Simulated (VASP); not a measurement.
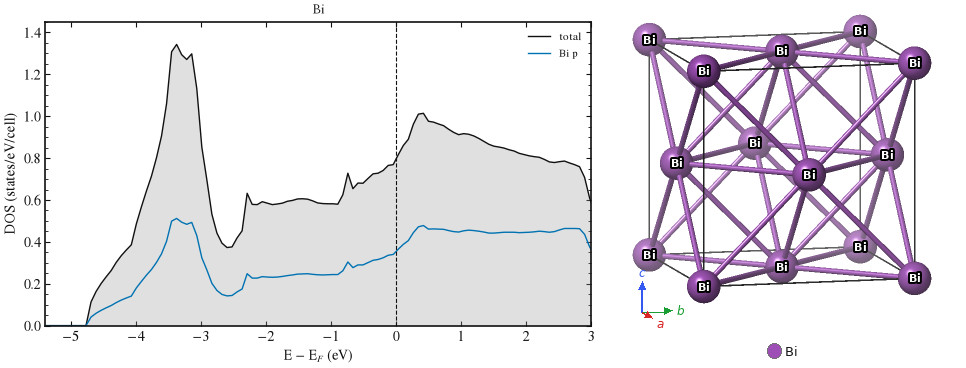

Density of states, beside the structure. Energies are counted from the Fermi level. The partial curves are projected inside the PAW spheres; the rest of the total lies in parts that aren't drawn and between the spheres.

System: fcc Bi, space group Fm-3m (No. 225), 1 atom in the primitive cell.

```xyz
1
Lattice="0.0000 2.5758 2.5758 2.5758 0.0000 2.5758 2.5758 2.5758 0.0000" Properties=species:S:1:pos:R:3 pbc="T T T"
Bi    0.0000    0.0000    0.0000
```

Method: PBE, VASP PAW PBE potentials, release 64 (Bi_d), no spin polarisation, no spin-orbit coupling, 11×11×11 k mesh in the self-consistent step, 520 eV cutoff, Fermi-Dirac smearing of 0.11 eV (VASP 6.6.1).

> What is the density of states at the Fermi level?

It is a metal. The density of states at the Fermi level is about 0.81 per eV and cell (mean within 0.25 eV).

> Which states dominate at the Fermi level?

By projected weight, the states within 0.3 eV of the Fermi level are Bi p almost alone (inside the spheres).

The density of states was taken on a 17×17×17 mesh with the tetrahedron method. Spin-orbit coupling is left out, which matters for Bi. The cell was built by a generator and needn't be a form met in nature. The cell was built from a pattern and not relaxed, so its bond lengths can be off.

Timing: the VASP run behind this needed 30 s on one MPI rank of AMD EPYC 9R45 (Zen 5). Launch command: `mpirun -np 1 vasp_std > vasp.out`. The host was shared, so the time is rough.
